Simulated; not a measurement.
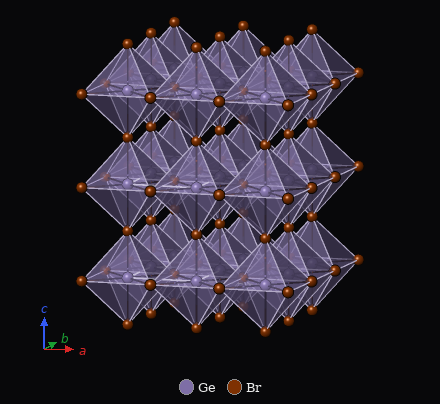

Polyhedra are drawn about Ge (bonds: Br–Ge below 3.3 Å); other atoms are plain spheres.

GeBr2 (space group P4/mmm, No. 123): the end point of a relaxation with the program, DFT PBE, scalar-relativistic, plane waves, PAW; the starting structure was generated, so it need not be a known form of this composition.

Question: What figure surrounds each Ge atom, and what does it share with the other drawn polyhedra?

Answer: Ge: GeBr6 octahedron, sharing corners with six neighbours and edges with four neighbours.

Question: How do these polyhedra hang together as a whole?

Answer: They form a three-dimensional framework of corner- and edge-sharing octahedra.

Timing: the PBE cell relaxation behind this (3 atoms in its input) took 27 s on one thread of Arm Neoverse V2, with a peak memory of 0.44 GiB. The host was shared, and the program was a development build.
